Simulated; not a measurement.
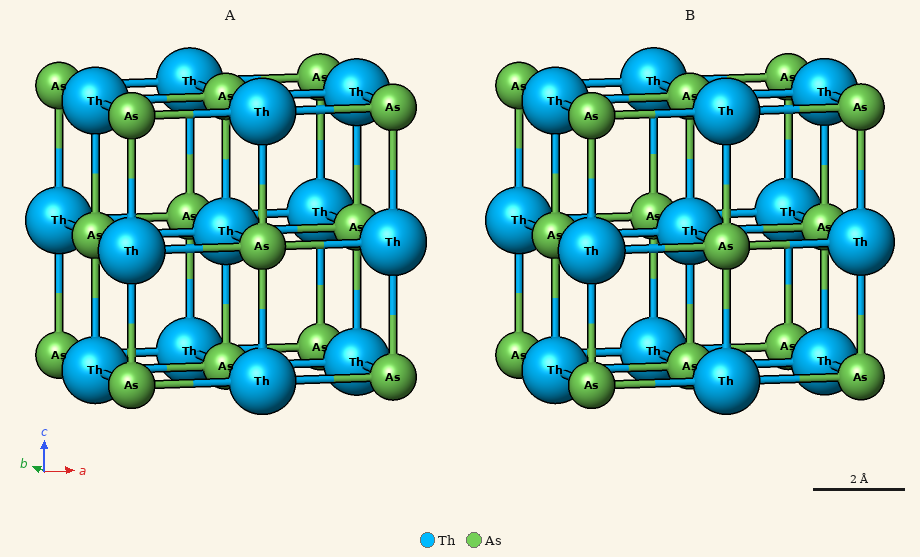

Two geometries of a crystal of ThAs (built on the rocksalt type): one is the relaxed structure, the other was perturbed away from it. Style: ball-and-stick. Shown: the conventional cell (4 times the calculation's cell), slightly off an axis. Lengths and directions refer to the drawn axes.

These are results of an electronic-structure code, DFT r2SCAN, scalar-relativistic, plane waves, PAW, not measurements. Set-up: plane-wave cutoff 500 eV; k-point mesh 10 × 10 × 10; occupations gaussian; smearing width 0.05 eV; no spin polarisation.

Q: Which is the distorted one, and what does the distortion cost?

A: Structure B is the perturbed one. The cell is strained by +3.0 % along a and none across it (volume +3.0 %), the atoms keeping their fractional coordinates. No relaxation follows. Energy change: +16.5 meV per atom. The pressure goes from 0.0 to −2.7 GPa. The principal stresses (compression positive) are −6.1 GPa along a and −1.0 GPa across it. All forces vanish by symmetry. Both are metals. Near-neighbour distances before and after: As–Th 3.006 → 3.006 to 3.096 Å. The space group (tolerance 0.01 Å) goes from Fm-3m (No. 225) to I4/mmm (No. 139).

Cost: of two timed runs behind this (r2SCAN single point; inputs of 2 atoms), the shorter needed 13 s of wall time and the longer 14 s, on 2 threads (processor not recorded). The program was a development build.
